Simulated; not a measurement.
```
Na Er S
1.0
     3.94674   -0.00390    0.00271
    -1.97675    3.41603   -0.00271
     0.01475   -0.00851   19.92443
Na Er S
3 3 6
Direct
  0.33333 0.66667 0.16667
  0.00000 0.00000 0.50000
  0.66667 0.33333 0.83333
  0.00000 0.00000 0.00000
  0.66667 0.33333 0.33333
  0.33333 0.66667 0.66667
  0.99956 0.00044 0.25811
  0.66623 0.33377 0.59144
  0.33289 0.66711 0.92478
  0.66711 0.33289 0.07522
  0.33377 0.66623 0.40856
  0.00044 0.99956 0.74189
```

Space group C2/m; started from the NaFeO2 prototype; the SCF solution may not be the lowest one; Hubbard U of 6 eV on Er f only; spin-polarised.

These are results of DFT PBE+U, scalar-relativistic, plane waves, PAW, not measurements.

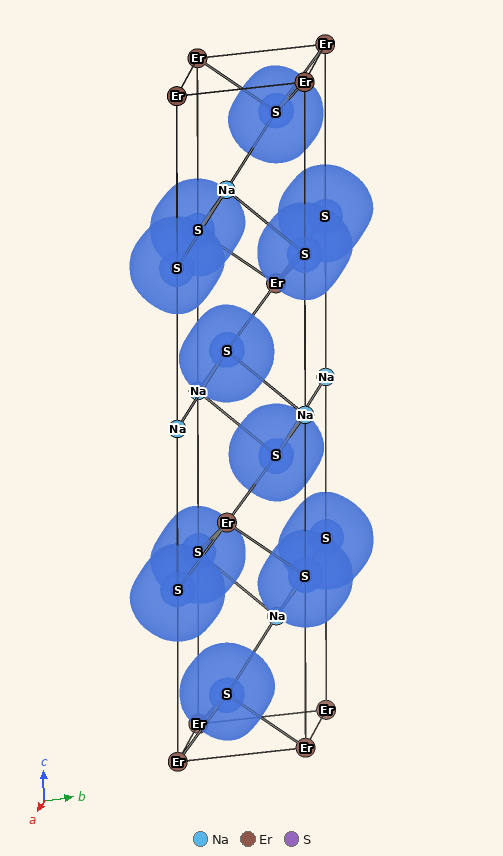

NaErS₂. Isosurface of the ELF at 0.65 (blue), seen at an oblique angle. Core shells and regions of very low density are left out. Sticks mark near contacts.

Question: Where are the electrons localised?

Answer: At this value the surface marks out six regions wrapped around S (the valence shell of each), counted in one cell of 12 atoms. Regions shared between cells count once. Profiles from the grid: Er–S (2.72 Å): the ELF peaks at about 0.85 in the valence shell of S, 0.9 Å from its nucleus, and is about 0.30 at the midpoint; no localised pair shows between them. Na–S (2.92 Å): the ELF peaks at about 0.85 in the valence shell of S, 0.9 Å from its nucleus, and falls to about 0 next to Na; a closed-shell, largely ionic contact.

Question: Which magnetic arrangement did the calculation end in?

Answer: Parallel moments, as they must be, since the calculation's own cell holds one magnetic site; site moments Er: +3.0 μB (×3) in one cell of 12 atoms.

Time and hardware: the PBE+U single point behind this (4 atoms in its input) took 59 s on 4 threads of Arm Neoverse V2, with a peak memory of 2.6 GiB. Launch command: `dft run input.yaml --threads 4 --pin off --max-ram 9216MiB --backend cpu --events-out ev --progress --plain --runs-dir out`. The host was shared, and the program was a development build.
